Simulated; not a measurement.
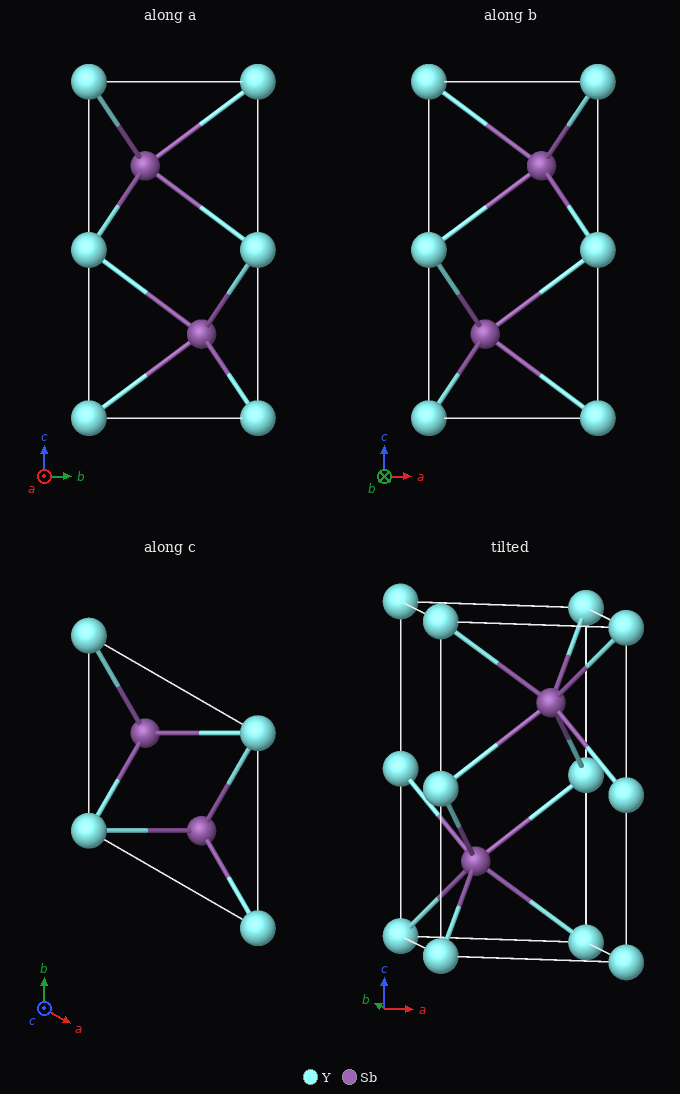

Shown here is a ball-and-stick view of the crystal, taken along the a axis, along the b axis, along the c axis and slightly off an axis. Atoms at the boundary of the conventional unit cell (the box) are drawn once for each face, edge or corner they touch.

Lattice parameters: a = 4.2936 Å, b = 4.2936 Å, c = 7.4039 Å, α = 90.000°, β = 90.000°, γ = 120.000°.

Question: Express the structure as a CIF with its space group and independent sites.

Answer:
```cif
data_structure
_symmetry_space_group_name_H-M 'P 63/m m c'
_symmetry_Int_Tables_number 194
_cell_length_a 4.2936
_cell_length_b 4.2936
_cell_length_c 7.4039
_cell_angle_alpha 90.000
_cell_angle_beta 90.000
_cell_angle_gamma 120.000
_cell_volume 118.20
loop_
_atom_site_label
_atom_site_type_symbol
_atom_site_symmetry_multiplicity
_atom_site_Wyckoff_symbol
_atom_site_fract_x
_atom_site_fract_y
_atom_site_fract_z
_atom_site_occupancy
Y1 Y 2 a 0.0000 0.0000 0.0000 1
Sb1 Sb 2 c 0.3333 0.6667 0.2500 1
```

The model was built from a structure type filled with these elements by a generator (whether the compound takes this form wasn't checked). The picture shows the end point of a geometry optimisation with DFT, PBEsol, plane waves, PAW.

The PBEsol relaxation behind this (4 atoms in its input) took 19 s (wall time) on 2 threads of Intel Xeon at 2.7 GHz, with a peak memory of 0.51 GiB. Command: `dft run input.yaml --threads 2 --pin off --max-ram 2211MiB --backend cpu --events-out ev --progress --plain --runs-dir out`. The host was shared, and the program was a development build.
